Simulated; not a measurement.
Structure (in its standard cell), the end point of a relaxation with DFT, LDA (PW92), plane waves (420 eV) with PAW, scalar-relativistic; the starting structure was generated, so it need not be a known form of this composition:

```
Nb
1.0
     5.19925    0.00000    0.00000
     0.00000    5.19925    0.00000
     0.00000    0.00000    5.19925
Nb
8
Cartesian
  0.0000 0.0000 0.0000
  2.5996 2.5996 2.5996
  1.2998 0.0000 2.5996
  3.8994 0.0000 2.5996
  2.5996 1.2998 0.0000
  2.5996 3.8994 0.0000
  0.0000 2.5996 1.2998
  0.0000 2.5996 3.8994
```

### Predict the [110] zone-axis pattern (200 kV, kinematic, B = 0.8 Å²).

The spots form a rectangular net whose two shortest vectors correspond to d = 3.68 Å and 2.60 Å, 90.0° apart. They are 1 -1 0 (itself too weak to see) and 0 0 2. The pattern has symmetry 2mm. A glide plane extinguishes reflections such as 1 -1 -1, 1 -1 1, 2 -2 -1; a screw axis and a glide plane both extinguish reflections such as 0 0 1, 0 0 3, 0 0 5; reflections such as 1 -1 0, 2 -2 0, 1 -1 -4 are allowed by the space group alone, but for these atoms absent or too weak to see.

Strongest reflections with d > 1.03 Å, one of each family (|F|² from tabulated Gaussian fits of the electron scattering factors, times a small damping for the curvature of the Ewald sphere):

```
   hkl  d (Å)  I (strongest = 100)
 0 0 2  2.600                  100
 0 0 4  1.300                   81
1 -1 2  2.123                   68
2 -2 2  1.501                   30
3 -3 2  1.108                   12
```

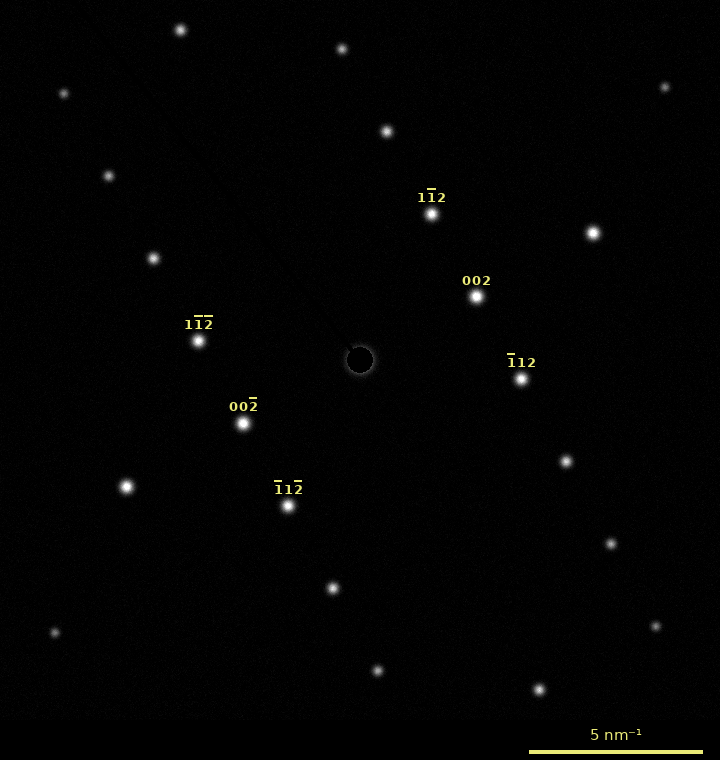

Calculated pattern, seen from the source side with [110] pointing towards the source.

Timing: the run behind this (8 atoms in its input) needed 19 s (wall time) on 2 threads (processor not recorded). The program was a development build.
